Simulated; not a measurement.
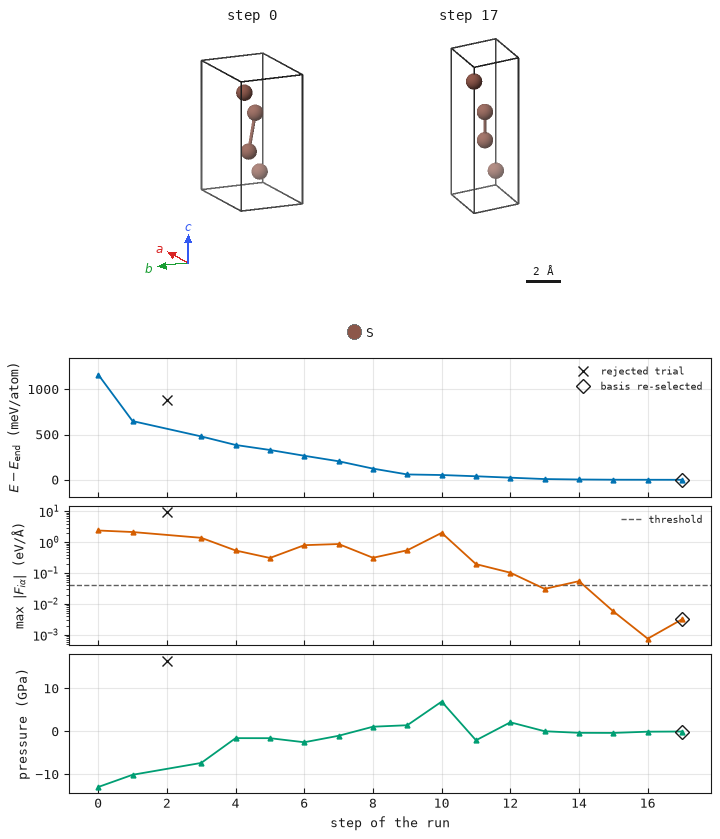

First and last geometry of a relaxation of a crystal of S (built on the iodine_64 type) (coarse preliminary run), with the history of the run. A ball-and-stick model of the cell of the calculation, seen from a free direction.

Case: iodine type (Cmce, No. 64).

Level of theory: DFT PBEsol, scalar-relativistic, plane waves, PAW.

Input
```yaml
crystal:
  lattice:
    - [3.1951044559, -2.1117196232, 0.0]
    - [3.1951044559, 2.1117196232, 0.0]
    - [0.0, 0.0, 8.6142306213]
  atoms:
    - { symbol: S, position: [0.85, 0.15, 0.117] }
    - { symbol: S, position: [0.65, 0.35, 0.617] }
    - { symbol: S, position: [0.15, 0.85, 0.883] }
    - { symbol: S, position: [0.35, 0.65, 0.383] }
basis:
  ecutwfc: 420
kpoints:
  mp_grid: { grid: [6, 6, 2] }
hamiltonian:
  xc: pbesol
scf:
  occupations: { method: gaussian, width: 0.1 }
  lower_state_search: "off"
output:
  forces: true
  stress: true
  eigenvalues: true
relax:
  adjacent_minimum: "off"
  f_tol: 0.04
  max_steps: 70
  cell: { stress_tol: 0.4 }
```

**What do the curves and the structures tell?**

It converged. The largest moves relative to the cell, 0.66 Å, are those of S1, S2, S3 and S4. S2 goes roughly along [−1 1 0]. Cell: a = b 3.830 → 2.988 Å (−22.0 %), c 8.614 → 9.739 Å (+13.1 %), γ 66.9° → 89.5°. Volume −25.2 %. Among the contacts that change: S1–S3 2.381 → 1.885 Å. The space group (tolerance 0.01 Å) goes from Cmce (No. 64) to Fmmm (No. 69). After 15 accepted moves (17 points after the start) the energy has fallen by 1162 meV per atom. The largest force component goes from 2.4 to 0.0032 eV/Å. Pressure: −12.96 GPa at the start and −0.03 GPa at the end. The line search rejected the trial step at point 2 of the run, counted from 0. At 1 point the geometry stayed and the basis and grid were re-selected for the new cell (energy shift of 0.4 meV per atom at most each time).

The PBEsol cell relaxation behind this (4 atoms in its input) took 47 s (wall time) on one thread (processor not recorded). The program was a development build.
